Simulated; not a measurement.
Structure (in its standard cell), the input geometry of an electronic-structure calculation (not necessarily at equilibrium); the starting structure was generated, so it need not be a known form of this composition:

Space group P6_3/mmc (No. 194). a = 2.737 Å, b = 2.737 Å, c = 4.857 Å, α = 90.00°, β = 90.00°, γ = 120.00°
| atom | site | symmetry | x | y | z |
| --- | --- | --- | --- | --- | --- |
| W | 2c | -6m2 | 0.3333 | 0.6667 | 0.2500 |

**Predict the [001] zone-axis pattern (200 kV, kinematic, B = 0.5 Å²).**

The spots form a hexagonal net with both shortest vectors at d = 2.37 Å, 60.0° apart. They are 1 -1 0 and 1 0 0. The pattern has symmetry 6mm. No reflection of this zone is absent.

Strongest reflections with d > 0.80 Å, one of each family (|F|² from tabulated Gaussian fits of the electron scattering factors, times a small damping for the curvature of the Ewald sphere):

```
   hkl  d (Å)  I (strongest = 100)
2 -1 0  1.368                  100
 1 0 0  2.370                   72
 2 0 0  1.185                   18
3 -1 0  0.896                    8
```

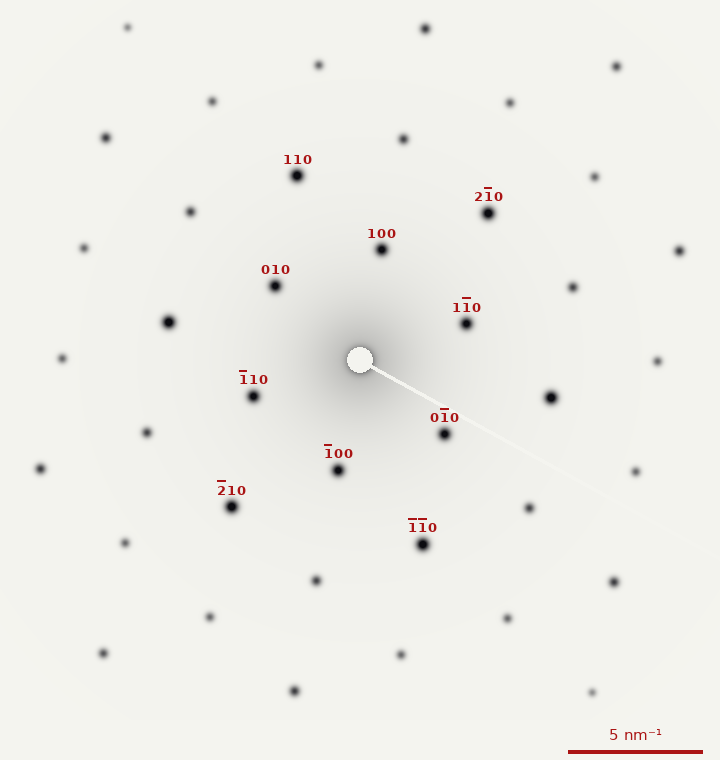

Calculated pattern, seen from the source side with [001] pointing towards the source.

Time and hardware: the run behind this (2 atoms in its input) took 4.6 s of wall time on 2 threads (processor not recorded). The program was a development build.
